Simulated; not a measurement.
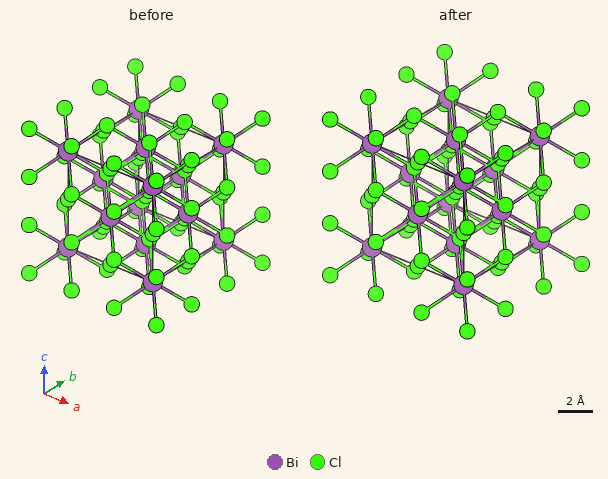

The structure of solid BiCl₃ (a generated structure, set up in Fm-3m) (coarse preliminary run) before (left) and after (right) a relaxation, at one scale.

A ball-and-stick model of the conventional cell (4 times the calculation's cell), seen from a free direction. Lengths and directions refer to the drawn axes.

All numbers below come from DFT PBE, scalar-relativistic, plane waves, PAW.

The input:
```yaml
crystal:
  lattice:
    - [0.0, 3.26471159, 3.26471159]
    - [3.26471159, 0.0, 3.26471159]
    - [3.26471159, 3.26471159, 0.0]
  atoms:
    - { symbol: Bi, position: [0.0, 0.0, 0.0] }
    - { symbol: Cl, position: [0.5, 0.5, 0.5] }
    - { symbol: Cl, position: [0.25, 0.25, 0.25] }
    - { symbol: Cl, position: [0.75, 0.75, 0.75] }
basis:
  ecutwfc: 420
kpoints:
  mp_grid: { grid: [4, 4, 4] }
hamiltonian:
  xc: pbe
scf:
  occupations: { method: gaussian, width: 0.1 }
  lower_state_search: "off"
output:
  forces: true
  stress: true
  eigenvalues: true
relax:
  adjacent_minimum: "off"
  f_tol: 0.04
  max_steps: 70
  cell: { stress_tol: 0.4 }
```

Launched with:
```bash
dft run input.yaml --threads 1 --pin off --max-ram 2048MiB --backend cpu --events-out ev --progress --plain --runs-dir out
```

### Summarise the run.

The energy falls by 272 meV per atom in 3 accepted moves (4 points after the start). All forces vanish by symmetry, so only the cell relaxes. The pressure goes from 23.65 to 0.30 GPa. At 1 point the geometry stayed and the basis and grid were re-selected for the new cell (energy shift of 0.8 meV per atom at most each time). The atoms keep their places relative to the cell (all moves are under 0.005 Å). The volume changes by +25.7 %, with a = b = c 6.529 → 7.047 Å (+7.9 %). Among the contacts that change: Bi1–Cl3 2.827 → 3.052 Å. The space group stays Fm-3m (No. 225).

The PBE cell relaxation behind this (4 atoms in its input) needed 5.1 s (wall time) on one thread of Arm Neoverse V2, with a peak memory of 0.32 GiB. The host was shared, and the program was a development build.
